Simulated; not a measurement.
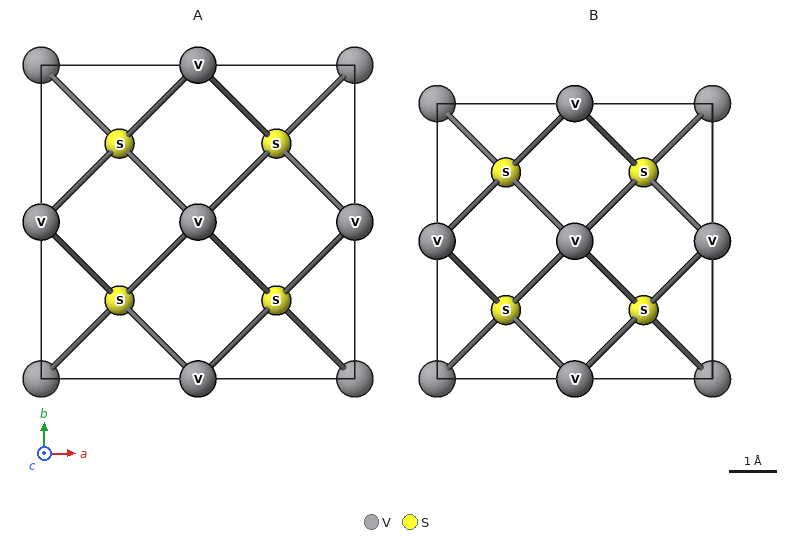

Two geometries of a crystal of V₃S₄ (a generated structure, set up in Im-3m) (coarse preliminary run), drawn at one scale. One is the start of a relaxation, the other its converged end. The picture is a ball-and-stick view of the conventional cell (2 times the calculation's cell), seen along the c axis. Lengths and directions refer to the drawn axes.

All numbers below come from DFT PBE, scalar-relativistic, plane waves, PAW. Set-up: plane-wave cutoff 420 eV; k-point mesh 4 × 4 × 4; occupations gaussian; smearing width 0.1 eV; collinear spin; cell and atoms relaxed; force threshold 0.04 eV/Å; at most 70 steps.

Q: Which geometry has the lower energy?

A: Structure B is the relaxed one. Over 5 accepted moves (6 points after the start) the energy falls by 518 meV per atom. All forces vanish by symmetry, so only the cell relaxes. The pressure goes from −16.84 to −0.01 GPa. At 1 point the geometry stayed and the basis and grid were re-selected for the new cell (energy shift of 1.0 meV per atom at most each time). The atoms keep their places relative to the cell (all moves are under 0.005 Å). The drawn cell changes as follows: a = b 6.760 → 5.933 Å (−12.2 %), c 6.760 → 5.953 Å (−11.9 %); the volume changes by −32.2 %. Some distances before and after: V–V 3.380 → 2.966 Å, S–V 2.927 → 2.572 Å. The space group (tolerance 0.01 Å) goes from Im-3m (No. 229) to I4/mmm (No. 139). Cost: 100 s on 1 thread of Arm Neoverse V1, with other jobs on the host, peak memory 0.5 GiB.
